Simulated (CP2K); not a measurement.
**Single-point calculation of AlGaN2**

System: AlGaN2 (P-4m2, 4 atoms in the cell).
Method: with the settings of its input (CP2K 2026.2).

The structure was built on a prototype by a generator; it need not be a known phase. Some settings of this run were made unusual or wrong on purpose. The geometry comes from this level: r2SCAN.

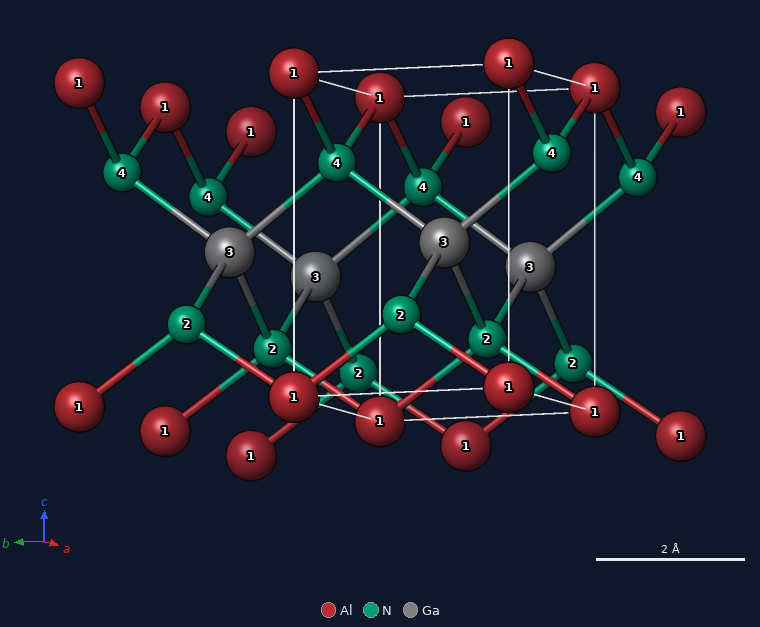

Fig. 1: The structure as given in the input (ball-and-stick view of the cell of the calculation, repeated 2 × 2 × 1, seen at an oblique angle; atoms are numbered from 1 in the order of the input).

### Outcome

| quantity | value |
| --- | --- |
| outcome | converged |
| space group (tolerance 0.01 Å) | P-4m2 (115) |
| electrons treated | 26 |
| free energy | −2627.1953 eV |
| band gap | 2.98 eV |
| pressure | 14.99 GPa |
| largest force (length of the vector) | 0.296 eV/Å |
| hardware | 2 threads of Arm Neoverse V1, 24 GiB of memory available, shared host |
| wall time | 5.3 s (CPU time 9.1 s) |
| peak memory | 0.22 GiB |

Some settings of this run were drawn to be unusual or wrong. It converged; results that depend on the unusual settings are not reference values.

### Input file
```
&GLOBAL
 PROJECT run
 RUN_TYPE ENERGY_FORCE
 PRINT_LEVEL LOW
&END GLOBAL
&FORCE_EVAL
 METHOD QS
 STRESS_TENSOR ANALYTICAL
 &DFT
  BASIS_SET_FILE_NAME BASIS_MOLOPT
  POTENTIAL_FILE_NAME GTH_POTENTIALS
  &QS
   EXTRAPOLATION USE_GUESS
  &END QS
  &MGRID
   CUTOFF 500
   REL_CUTOFF 50
  &END MGRID
  &XC
   &XC_FUNCTIONAL PBE
   &END XC_FUNCTIONAL
  &END XC
  &KPOINTS
   SCHEME MONKHORST-PACK 5 5 5
   SYMMETRY F
   FULL_GRID F
  &END KPOINTS
  &SCF
   ADDED_MOS 10
   EPS_SCF 1e-6
   MAX_SCF 80
   &DIAGONALIZATION
   &END DIAGONALIZATION
   &MIXING
    METHOD BROYDEN_MIXING
    ALPHA 1.5
   &END MIXING
   &SMEAR
    METHOD FERMI_DIRAC
    ELECTRONIC_TEMPERATURE [K] 232
   &END SMEAR
   &PRINT
    &ITERATION_INFO
    &END ITERATION_INFO
   &END PRINT
  &END SCF
  &PRINT
   &BAND_STRUCTURE
    FILE_NAME bands.bs
    ADDED_MOS 6
    &KPOINT_SET
     UNITS B_VECTOR
     SPECIAL_POINT 0.00000000 0.00000000 0.00000000
     NPOINTS 0
    &END KPOINT_SET
    &KPOINT_SET
     UNITS B_VECTOR
     SPECIAL_POINT 0.00000000 0.50000000 0.00000000
     NPOINTS 0
    &END KPOINT_SET
    &KPOINT_SET
     UNITS B_VECTOR
     SPECIAL_POINT 0.50000000 0.50000000 0.00000000
     NPOINTS 0
    &END KPOINT_SET
    &KPOINT_SET
     UNITS B_VECTOR
     SPECIAL_POINT 0.00000000 0.00000000 0.50000000
     NPOINTS 0
    &END KPOINT_SET
    &KPOINT_SET
     UNITS B_VECTOR
     SPECIAL_POINT 0.00000000 0.50000000 0.50000000
     NPOINTS 0
    &END KPOINT_SET
    &KPOINT_SET
     UNITS B_VECTOR
     SPECIAL_POINT 0.50000000 0.50000000 0.50000000
     NPOINTS 0
    &END KPOINT_SET
   &END BAND_STRUCTURE
  &END PRINT
 &END DFT
 &SUBSYS
  &CELL
   A 3.13846922 0.00000000 0.00000000
   B -0.00000000 3.13846922 0.00000000
   C 0.00000000 0.00000000 4.42272072
  &END CELL
  &COORD
   SCALED
   Al 0.00000000 -0.00000000 0.00000000
   N -0.00000000 0.50000000 0.23909276
   Ga 0.50000000 0.50000000 0.50000000
   N 0.50000000 0.00000000 0.76090724
  &END COORD
  &KIND Al
   BASIS_SET SZV-MOLOPT-SR-GTH
   POTENTIAL GTH-PBE
  &END KIND
  &KIND N
   BASIS_SET SZV-MOLOPT-SR-GTH
   POTENTIAL GTH-PBE
  &END KIND
  &KIND Ga
   BASIS_SET SZV-MOLOPT-SR-GTH
   POTENTIAL GTH-PBE
  &END KIND
 &END SUBSYS
 &PRINT
  &STRESS_TENSOR
  &END STRESS_TENSOR
  &FORCES
  &END FORCES
 &END PRINT
&END FORCE_EVAL
```

Run as:
```bash
cp2k.psmp -i run.inp
```

### Output
```
3v660x

 CP2K| version string:                                       CP2K version 2026.2
 CP2K|            -lib tblite libvori libbqb
 CP2K| Input file name                                                   run.inp

 GLOBAL| Force Environment number                                              1
 GLOBAL| Cholesky decomposition library                                ScaLAPACK
 GLOBAL| Direct generalized diagonalization requested                          F
 GLOBAL| Matrix multiplication library                                 ScaLAPACK

 GENERATE|  Preliminary Number of Bonds generated:                             0
 GENERATE|  Achieved consistency in connectivity generation.

 *******************************************************************************
 *******************************************************************************
 **                                                                           **
 **     #####                         ##              ##                      **
 **    ##   ##            ##          ##              ##                      **
 **   ##     ##                       ##            ######                    **
 **   ##     ##  ##   ##  ##   #####  ##  ##   ####   ##    #####    #####    **
 **   ##     ##  ##   ##  ##  ##      ## ##   ##      ##   ##   ##  ##   ##   **
 **   ##  ## ##  ##   ##  ##  ##      ####     ###    ##   ######   ######    **
 **    ##  ###   ##   ##  ##  ##      ## ##      ##   ##   ##       ##        **
 **     #######   #####   ##   #####  ##  ##  ####    ##    #####   ##        **
 **           ##                                                    ##        **
 **                                                                           **
 **                                                ... make the atoms dance   **
 **                                                                           **
 **                      J. Chem. Phys. 152, 194103 (2020)                    **
 **                                                                           **
 *******************************************************************************

 *** available. The full set of unoccupied MOs will be used. Use           ***
 *** 'ADDED_MOS -1' to always use all available MOs and to get rid of this ***
 *** warning.                                                              ***

 TOTAL NUMBERS AND MAXIMUM NUMBERS

  Total number of            - Atomic kinds:                                   3
                             - Atoms:                                          4
                             - Shell sets:                                     4
                             - Shells:                                         9
                             - Primitive Cartesian functions:                 20
                             - Cartesian basis functions:                     22
                             - Spherical basis functions:                     21

  Maximum angular momentum of- Orbital basis functions:                        2
                             - Local part of the GTH pseudopotential:          2
                             - Non-local part of the GTH pseudopotential:      4

 SCF PARAMETERS         Density guess:                                    ATOMIC
                        --------------------------------------------------------
                        max_scf:                                              80
                        max_scf_history:                                       0
                        max_diis:                                              4
                        --------------------------------------------------------
                        eps_scf:                                        1.00E-06
                        eps_scf_history:                                0.00E+00
                        eps_diis:                                       1.00E-01
                        eps_eigval:                                     1.00E-05
                        --------------------------------------------------------
                        level_shift [a.u.]:                             0.000000
                        added MOs                                         8    0
                        --------------------------------------------------------
                        Mixing method:                            BROYDEN_MIXING
                                                charge density mixing in g-space
                        --------------------------------------------------------
                        Smear method:                                FERMI_DIRAC
                        Electronic temperature [K]:                        232.0
                        Electronic temperature [a.u.]:                  7.35E-04
                        Accuracy threshold:                             1.00E-10
                        --------------------------------------------------------
                        No outer SCF

 Extrapolation method: initial_guess

 Number of electrons:                                                         26
 Number of occupied orbitals:                                                 13
 Number of molecular orbitals:                                                21

 Number of orbital functions:                                                 21
 Number of independent orbital functions:                                     21

 SCF WAVEFUNCTION OPTIMIZATION

  ------------------------------------------------------------------------------
     1 NoMix/Diag. 0.15E+01    0.3     1.59774064       -96.5646030702 -9.66E+01
     2 Broy./Diag. 0.15E+01    0.4     1.06656071       -97.0910353243 -5.26E-01
     3 Broy./Diag. 0.15E+01    0.4     0.79568861       -99.8250220790 -2.73E+00
     4 Broy./Diag. 0.15E+01    0.4     0.02300138       -96.4779874357  3.35E+00
     5 Broy./Diag. 0.15E+01    0.4     0.00326788       -96.5470668047 -6.91E-02
     6 Broy./Diag. 0.15E+01    0.4     0.00066654       -96.5473335441 -2.67E-04
     7 Broy./Diag. 0.15E+01    0.4     0.00003431       -96.5475849286 -2.51E-04
     8 Broy./Diag. 0.15E+01    0.4     0.00000448       -96.5476586482 -7.37E-05
     9 Broy./Diag. 0.15E+01    0.4     0.00000225       -96.5476515584  7.09E-06
    10 Broy./Diag. 0.15E+01    0.4     0.00000196       -96.5476482421  3.32E-06
    11 Broy./Diag. 0.15E+01    0.4     0.00000050       -96.5476472311  1.01E-06

  *** SCF run converged in    11 steps ***

  Electronic density on regular grids:        -25.9999999962        0.0000000038
  Core density on regular grids:               25.9999999978       -0.0000000022
  Total charge density on r-space grids:        0.0000000015
  Total charge density g-space grids:           0.0000000015

  Overlap energy of the core charge distribution:               0.00000000595915
  Self energy of the core charge distribution:               -152.63705149412226
  Core Hamiltonian energy:                                     46.32445515685041
  Hartree energy:                                              26.14213686143691
  Exchange-correlation energy:                                -16.37718776121686
  Electronic entropic energy:                                  -0.00000000000000
  Fermi energy:                                                 0.31385841690830

  Total energy:                                               -96.54764723109265
  Total energy (extrapolated to T->0):                        -96.54764723109265

 KPOINTS| Band Structure Calculation
 KPOINTS| Number of k-point sets                                               6
 KPOINTS| Number of added MOs/bands                                            6
 KPOINTS| Number of k-points in set    1                                       1
 KPOINTS| In units of b-vector [2pi/Bohr]
 KPOINTS| Special point     1 not specifi     0.000000     0.000000     0.000000
 KPOINTS| Time for k-point line                                            0.002
 KPOINTS| Number of k-points in set    2                                       1
 KPOINTS| In units of b-vector [2pi/Bohr]
 KPOINTS| Special point     1 not specifi     0.000000     0.500000     0.000000
 KPOINTS| Time for k-point line                                            0.002
 KPOINTS| Number of k-points in set    3                                       1
 KPOINTS| In units of b-vector [2pi/Bohr]
 KPOINTS| Special point     1 not specifi     0.500000     0.500000     0.000000
 KPOINTS| Time for k-point line                                            0.002
 KPOINTS| Number of k-points in set    4                                       1
 KPOINTS| In units of b-vector [2pi/Bohr]
 KPOINTS| Special point     1 not specifi     0.000000     0.000000     0.500000
 KPOINTS| Time for k-point line                                            0.002
 KPOINTS| Number of k-points in set    5                                       1
 KPOINTS| In units of b-vector [2pi/Bohr]
 KPOINTS| Special point     1 not specifi     0.000000     0.500000     0.500000
 KPOINTS| Time for k-point line                                            0.002
 KPOINTS| Number of k-points in set    6                                       1
 KPOINTS| In units of b-vector [2pi/Bohr]
 KPOINTS| Special point     1 not specifi     0.500000     0.500000     0.500000
 KPOINTS| Time for k-point line                                            0.002

 ENERGY| Total FORCE_EVAL ( QS ) energy [hartree]            -96.547647919996137

 FORCES| Atomic forces [hartree/bohr]
 FORCES|   Atom     x               y               z               |f|
 FORCES|      1  1.29017749E-11  1.37775590E-11  4.55718625E-08   4.55718664E-08
 FORCES|      2  3.52658772E-10 -1.42622074E-12  5.75812926E-03   5.75812926E-03
 FORCES|      3  2.44320599E-12  2.43744748E-12  4.01974548E-08   4.01974549E-08
 FORCES|      4 -1.70977050E-12  3.53587076E-10 -5.75816929E-03   5.75816929E-03
 FORCES| Sum     3.66293983E-10  3.68375861E-10  4.57383531E-08
 FORCES| Total atomic force                                       4.57413032E-08

 STRESS| Analytical stress tensor [bar]
 STRESS|                        x                   y                   z
 STRESS|      x        1.49662468731E+05   2.94440054979E-05  -2.90576223020E-04
 STRESS|      y        2.94440054979E-05   1.49662467120E+05   3.18363343211E-04
 STRESS|      z       -2.90576223020E-04   3.18363343211E-04   1.50318171344E+05
 STRESS| 1/3 Trace                                             1.49881035732E+05
 STRESS| Determinant                                           3.36695481941E+15

 STRESS| Eigenvectors and eigenvalues of the analytical stress tensor [bar]
 STRESS|                        1                   2                   3
 STRESS| Eigenvalues   1.49662467119E+05   1.49662468731E+05   1.50318171344E+05
 STRESS|      x          -0.018269222235      0.999833103832     -0.000000443152
 STRESS|      y           0.999833103832      0.018269222236      0.000000485529
 STRESS|      z          -0.000000493544      0.000000434208      1.000000000000
```
